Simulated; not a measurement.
## Band-structure calculation, with input and output: InGa₃N₄

- system: InGa₃N₄ (8 atoms in the cell)
- method: DFT PBE, scalar-relativistic, plane waves, PAW, no spin polarisation

The structure was made by a generator, so it may or may not be a known phase. Figures and captions count atoms from 1; the log counts them from 0 in places.

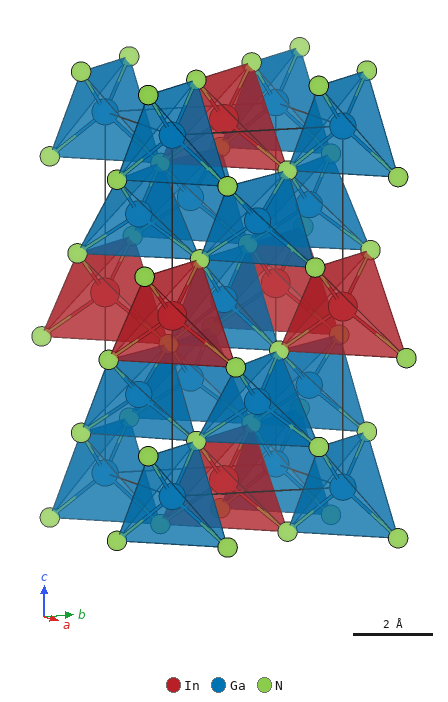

The input geometry (polyhedral view of the cell 2 times as large as that of the calculation, set on its symmetry axes, seen slightly off an axis; polyhedra are completed across the faces of the cell). An atom can appear more than once, as a periodic image.

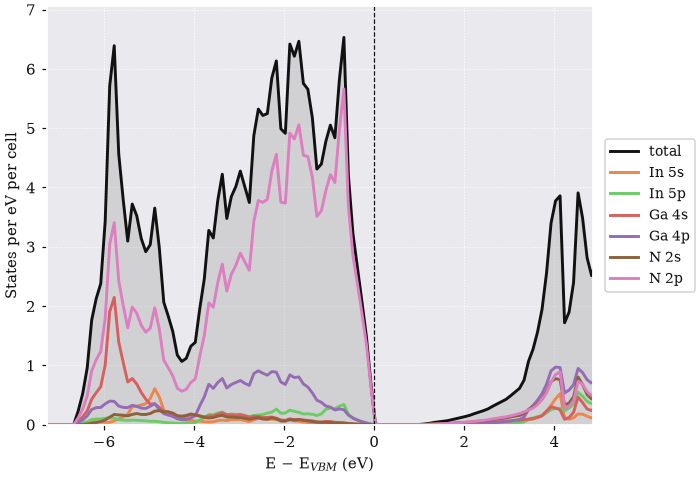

Density of states (projected on Löwdin-orthogonalised atomic shells), with energies from the valence-band top. There is a gap of 0.85 eV on the k-point mesh.

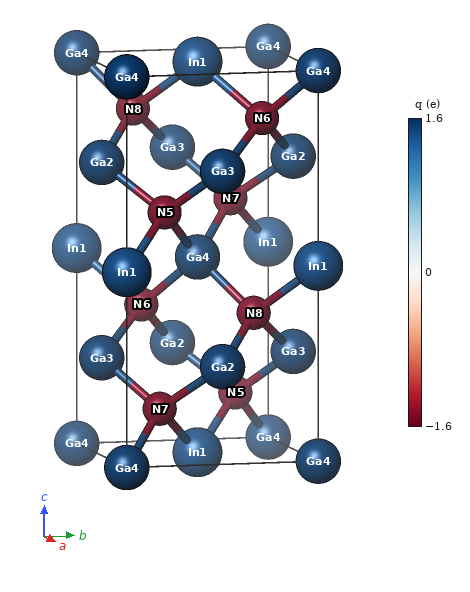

Bader charges, as the colour of each atom (ball-and-stick view of the cell 2 times as large as that of the calculation, set on its symmetry axes, seen slightly off an axis; atoms are numbered from 1 in the order of the input). By element: In +1.44, Ga +1.53 and N −1.51 e.

The input and output of the run follow.

**Input**
```yaml
crystal:
  lattice:
    - [-2.3393888, 2.3393888, 4.6533766]
    - [2.3393888, -2.3393888, 4.6533766]
    - [2.3393888, 2.3393888, -4.6533766]
  atoms:
    - { symbol: In, position: [0.5, 0.5, 0.0] }
    - { symbol: Ga, position: [0.75, 0.25, 0.5] }
    - { symbol: Ga, position: [0.25, 0.75, 0.5] }
    - { symbol: Ga, position: [0.0, 0.0, 0.0] }
    - { symbol: "N", position: [0.899735, 0.364815, 0.0] }
    - { symbol: "N", position: [0.635185, 0.635185, 0.53492] }
    - { symbol: "N", position: [0.364815, 0.899735, 0.0] }
    - { symbol: "N", position: [0.100265, 0.100265, 0.46508] }
basis:
  ecutwfc: 420
kpoints:
  mp_grid: { grid: [8, 8, 8] }
  band_path:
    path:
      - [[0.0, 0.0, 0.0], [0.0, 0.0, 0.5], [0.25, 0.25, 0.25], [0.0, 0.5, 0.0], [0.0, 0.0, 0.0], [0.5, 0.5, -0.5], [0.31318419, 0.68681581, -0.31318419]]
      - [[-0.31318419, 0.31318419, 0.31318419], [0.0, 0.0, 0.0]]
      - [[0.0, 0.0, 0.5], [-0.12636838, 0.12636838, 0.5]]
      - [[0.5, 0.5, -0.12636838], [0.5, 0.5, -0.5]]
    npoints: 14
hamiltonian:
  xc: pbe
scf:
  occupations: { method: gaussian, width: 0.02 }
  n_extra_bands: 20
output:
  forces: true
  stress: true
  eigenvalues: true
  populations: true
  dos: { projected: true, de: 0.02, nscf_kmesh: { grid: [12, 12, 12] } }
  bader: true
```

Launch command:
```bash
dft run input.yaml --threads 4 --pin off --max-ram 8192MiB --backend cpu --events-out ev --progress --plain --runs-dir out
```

**Output**
```
scf.n_extra_bands = 20 over 36 filled bands (N_el = 72.0): the run solves 56 bands
Engine: dft, aarch64-unknown-linux-gnu
Pseudopotentials: kind: paw
Pseudopotential: In, paw, valence charge 13, recommended cutoff 420 eV (normal), In.paw
Pseudopotential: Ga, paw, valence charge 13, recommended cutoff 420 eV (normal), Ga.paw
Pseudopotential: N, paw, valence charge 5, recommended cutoff 420 eV (normal), N.paw
Functional definition: PBE
  parameter kappa = 0.804
  parameter beta = 0.06672455060314922
  exchange = pbe_x(kappa = kappa, mu = beta*pi^2/3)
  correlation = pbe_c(beta = beta)
Crystal: 8 atoms, lattice volume = 101.867 Å³
Basis set: ecut = 420 eV, 1991 PW (Γ), exchange–correlation on 80×80×80 points (8 copies of the dense FFT grid, shifted against one another)
Bands: 56, of which v1, the nominal top of the filled ones, is band 36 counted from 1 (35 counted from 0)
Symmetry: 8 space group operations
Space group: I-42m (ITA 121), of the structure as read, at distance tolerance 4.7e-5 Å
k-points: 59 of 512 (time reversal used)
Non-local potential: In, projectors of the file, l = 0: 2, l = 1: 2, l = 2: 2, l = 3: 2
Non-local potential: Ga, projectors of the file, l = 0: 2, l = 1: 2, l = 2: 3, l = 3: 1
Non-local potential: N, projectors of the file, l = 0: 2, l = 1: 2, l = 2: 1
PAW form: soft (Blöchl's): semilocal exchange-correlation on the pseudo side does not see the compensation charge
PAW one-centre angular grid: In, 590 points (default); XC on 64 Gauss nodes
PAW one-centre angular grid: Ga, 590 points (default); XC on 64 Gauss nodes
PAW one-centre angular grid: N, 110 points (default); XC on 64 Gauss nodes
Initial density: superposition of atomic densities (neutral atoms: chi_scale 0, normalization atom), corrected by the library's trained network
Initial wavefunctions: pseudopotential atomic-orbital guess
Functional: x = pbe(κ = 0.804, μ = 0.2195149727645171), c = pbe(β = 0.06672455060314922)
SCF iter   1: F=—  HF=-18485.107819 eV  |F-HF|=—  |Δ(HF+E_count)|=         —  Δρ=1.66e-3  dr2=2.27e-3  ethr=1.77e-3  ⟨swp⟩=6.0  Hψ=13329  notcnv=0  defer=94
preconditioner: auto → Resta (q_TF=auto, 2.575 Å⁻¹)  ε∞=3.6  [insulator: Δε(μ)=0.836 eV  Ē_g=19.234 eV  σ=0.020 eV  W_gap=1.00  n_scr=30 (ndim 8)  ℏωp=31.2 eV  f_vac=0.002  D(μ)=0.00/eV (n_scr^D=0)  ε∞_Penn≈3.6]
SCF iter   2: F=—  HF=-18485.108395 eV  |F-HF|=—  |Δ(HF+E_count)|=   5.77e-4  Δρ=8.67e-4  dr2=6.31e-4  ethr=3.15e-6  ⟨swp⟩=2.0  Hψ=5782  notcnv=0  defer=439
SCF iter   3: F=—  HF=-18485.108538 eV  |F-HF|=—  |Δ(HF+E_count)|=   1.42e-4  Δρ=2.52e-4  dr2=3.80e-5  ethr=8.77e-7  ⟨swp⟩=2.0  Hψ=4360  notcnv=0  defer=439
SCF iter   4: F=—  HF=-18485.108510 eV  |F-HF|=—  |Δ(HF+E_count)|=   2.77e-5  Δρ=9.18e-5  dr2=5.88e-6  ethr=5.28e-8  ⟨swp⟩=2.0  Hψ=4553  notcnv=0  defer=439
SCF iter   5: F=—  HF=-18485.108512 eV  |F-HF|=—  |Δ(HF+E_count)|=   2.11e-6  Δρ=1.90e-5  dr2=3.61e-7  ethr=8.17e-9  ⟨swp⟩=2.0  Hψ=3146  notcnv=0  defer=439
SCF iter   6: F=-18485.108512 eV  HF=-18485.108512 eV  |F-HF|=3.54e-8  |Δ(HF+E_count)|=   2.43e-7  Δρ=7.46e-6  dr2=3.94e-8  ethr=1.39e-10  ⟨swp⟩=9.6  Hψ=16463  notcnv=0
SCF 1 converged in 6 iterations: F = -18485.108512 eV  dr2 = 3.94e-8
  greatest PAW one-centre occupation: 0.995 electrons in one spin orbital (limit 2), on the Ga atom at site 2 (counted from 0), in its partial waves of l = 2
NSCF: frozen V_eff on 130 k-points
NSCF: frozen V_eff on 163 k-points
SCF converged after 6 iterations
Free energy (F): -18485.108512 eV
Harris-Foulkes:  -18485.108512 eV  (|F-HF|=3.54e-8)
Internal energy: -18485.108512 eV  (E = F + TS)
E sigma→0 (E₀):  -18485.108512 eV
Fermi energy:    9.700666 eV
--- Per-component energies (eV) ---
  E_band       = -41.242848
  E_kinetic    = 1109.977610
  E_local      = -7239.594906  (includes V_loc(G=0)·N_el)
  E_nonlocal   = 1837.824047
  E_hartree    = 3232.525370
  E_xc         = -659.043156
  E_vxc        = -574.694611  (∫ρ·V_xc dr)
  E_paw        = -10646.307287  (= ΣΔE_a)
  E_vpaw       = -1639.808487  (= ΣTr[D̂ρ^β])
  E_aug_tail   = 0.000183  (compensation charges beyond the density's cutoff)
  E_ewald      = -6120.490373
  E_smearing   = -0.000000  (= −TS)
  E_closure    = -0.000000  (closes the sum)
  Σ components = -18485.108512   (vs F -18485.108512, Δ=0.00e0)
--- Forces (eV/Å), atoms counted from 1 ---
  atom   1  In    -0.00000000     0.00000000     0.00000000
  atom   2  Ga    -0.00000000     0.00000000     0.00000000
  atom   3  Ga    -0.00000000    -0.00000000     0.00000000
  atom   4  Ga    -0.00000000     0.00000000    -0.00000000
  atom   5  N     -0.00084310     0.00084310     0.00038859
  atom   6  N      0.00084310     0.00084310    -0.00038859
  atom   7  N      0.00084310    -0.00084310     0.00038859
  atom   8  N     -0.00084310    -0.00084310    -0.00038859
  max |Σ_I F_I| component: 3.32e-17 eV/Å
--- Stress (GPa, compression-positive) ---
       -0.010060       0.000000       0.000000
        0.000000      -0.010060       0.000000
       -0.000000       0.000000      -0.011523
  P = ⅓ Tr σ = -0.0105 GPa (-0.105 kbar)
--- Band table (eV; the first three rows and the last of 59) ---
  k-point 0: bands = ["-6.0799", "-5.4842", "-5.4632", "-5.4632", "-4.2206", "-4.2206", "-4.1972", "-4.1432", "-4.0862", "-4.0593", "-4.0504", "-4.0504", "-3.9959", "-3.9499", "-3.9497", "-3.8833", "-3.8651", "-3.8651", "-3.7778", "-3.7361", "-3.7303", "-2.0775", "-1.8220", "-1.8220", "3.3299", "3.4873", "4.5984", "5.8483", "5.8483", "5.8910", "5.9887", "6.8502", "6.8502", "9.1886", "9.2771", "9.2771", "10.1239", "12.5352", "15.2200", "15.2200", "15.2936", "16.9703", "17.0748", "18.5452", "18.5452", "18.8383", "19.0883", "19.5026", "19.5026", "20.1242", "20.8447", "22.1315", "22.1315", "23.5272", "23.7440", "25.9680"]
  k-point 1: bands = ["-6.0012", "-5.4823", "-5.4800", "-5.4590", "-4.2108", "-4.1813", "-4.1716", "-4.1315", "-4.0974", "-4.0908", "-4.0475", "-4.0387", "-3.9860", "-3.9586", "-3.9456", "-3.9039", "-3.8687", "-3.8627", "-3.8091", "-3.7376", "-3.7345", "-2.0202", "-1.9393", "-1.9272", "3.3445", "3.4521", "4.3688", "5.5887", "5.7989", "6.1164", "6.6321", "6.8621", "7.0957", "8.1483", "8.9954", "9.2348", "11.1356", "13.0323", "15.2119", "15.3696", "15.6436", "16.5411", "16.6258", "18.1986", "18.4257", "18.7663", "19.1730", "19.4751", "20.0792", "20.2947", "20.9949", "21.8238", "21.8577", "23.3876", "23.7594", "25.5634"]
  k-point 2: bands = ["-5.8276", "-5.5275", "-5.4928", "-5.4419", "-4.1849", "-4.1482", "-4.1416", "-4.1144", "-4.0939", "-4.0896", "-4.0351", "-4.0180", "-3.9803", "-3.9705", "-3.9298", "-3.9258", "-3.8775", "-3.8744", "-3.7762", "-3.7465", "-3.7259", "-2.2405", "-2.1445", "-1.9244", "3.1308", "3.2002", "4.0431", "5.3574", "6.2522", "6.6144", "6.7431", "7.1536", "7.7058", "7.7483", "8.3475", "9.0916", "12.3657", "13.9479", "14.9929", "15.1228", "15.7901", "16.0209", "16.6844", "17.8627", "18.2967", "18.6238", "19.3118", "19.5205", "19.7658", "20.4328", "20.7248", "21.2692", "21.9815", "23.9120", "24.0850", "24.3308"]
  k-point 58: bands = ["-5.7267", "-5.5510", "-5.4729", "-5.4729", "-4.1458", "-4.1458", "-4.1329", "-4.1190", "-4.1142", "-4.0092", "-4.0057", "-4.0057", "-3.9413", "-3.9269", "-3.9085", "-3.8611", "-3.8611", "-3.8249", "-3.7509", "-3.7258", "-3.5292", "-3.5216", "-2.0940", "-2.0940", "3.2586", "3.8136", "5.7520", "5.8638", "6.6528", "6.7471", "6.7471", "7.1379", "7.6078", "7.6078", "8.2345", "8.2345", "12.5899", "12.5899", "13.0001", "13.2688", "15.7204", "15.7568", "16.2729", "16.2780", "19.5535", "19.6947", "20.2086", "20.2086", "20.6675", "20.8596", "20.8596", "21.0973", "21.7678", "22.2623", "22.2623", "22.7973"]
--- Löwdin populations: 8 sites ---
  site symbol       q [e]
     0     In     12.0589
     1     Ga     12.2763
     2     Ga     12.2763
     3     Ga     12.2823
     4      N      5.7407
     5      N      5.7407
     6      N      5.7407
     7      N      5.7407
  spilling = 0.001990 (of n_electrons = 72.000000)
--- Bader charges: 8 sites ---
  site symbol  charge [e]  shift [e]
     0     In      1.4415     0.0016
     1     Ga      1.5296     0.0103
     2     Ga      1.5296     0.0103
     3     Ga      1.5336     0.0106
     4      N     -1.5086     0.0082
     5      N     -1.5086     0.0082
     6      N     -1.5086     0.0082
     7      N     -1.5086     0.0082
  estimated error of the sums over rays = 4.9e-4 e
```

**File bader_charges.tsv**
```
# site	symbol	x_ang	y_ang	z_ang	partial_charge_e	electrons	volume_ang3	relative_density_drop	shared_charge_e	partial_wave_shift_e
# quadrature_error_electrons = 4.9e-4
0	In	0.0000	0.0000	4.6534	1.44147	47.55853	15.21	-	1.44147	0.00159
1	Ga	0.0000	2.3394	2.3267	1.52964	29.47036	10.29	-	1.52964	0.01034
2	Ga	2.3394	0.0000	2.3267	1.52962	29.47038	10.29	-	1.52962	0.01034
3	Ga	0.0000	0.0000	0.0000	1.53361	29.46639	10.14	-	1.53361	0.01064
4	N	-1.2514	1.2514	5.8844	-1.50858	8.50858	13.99	-	-1.50858	0.00823
5	N	1.2514	1.2514	3.4223	-1.50858	8.50858	13.99	-	-1.50858	0.00823
6	N	1.2514	-1.2514	5.8844	-1.50861	8.50861	13.99	-	-1.50861	0.00823
7	N	1.0880	1.0880	-1.2311	-1.50856	8.50856	13.99	-	-1.50856	0.00822
```

**File populations.tsv**
```
# site	symbol	l	j	q
# orbitals = lowdin
# n_electrons = 72.000000
# spilling = 0.001990
0	In	0_5S	-	0.795291
0	In	1_5P	-	1.291246
0	In	2_4D	-	9.972363
1	Ga	0_4S	-	0.854775
1	Ga	1_4P	-	1.440054
1	Ga	2_3D	-	9.981456
2	Ga	0_4S	-	0.854775
2	Ga	1_4P	-	1.440054
2	Ga	2_3D	-	9.981456
3	Ga	0_4S	-	0.848474
3	Ga	1_4P	-	1.453647
3	Ga	2_3D	-	9.980220
4	N	0_2S	-	1.453660
4	N	1_2P	-	4.287076
5	N	0_2S	-	1.453660
5	N	1_2P	-	4.287076
6	N	0_2S	-	1.453660
6	N	1_2P	-	4.287076
7	N	0_2S	-	1.453660
7	N	1_2P	-	4.287076
```

**Results in brief**

```tsv
quantity	value
outcome	converged
space group (tolerance 0.01 Å)	I-42m (121)
electrons treated	72
free energy	−18485.1085 eV
Fermi energy	9.701 eV
gap on the k-point mesh	0.85 eV
gap on the band path	0.85 eV
pressure	−0.01 GPa
largest force (length of the vector)	0.001 eV/Å
hardware	4 threads of Arm Neoverse V2, 24 GiB of memory available, shared host
wall time	63 s (CPU time 4.2 min)
peak memory	0.86 GiB
```
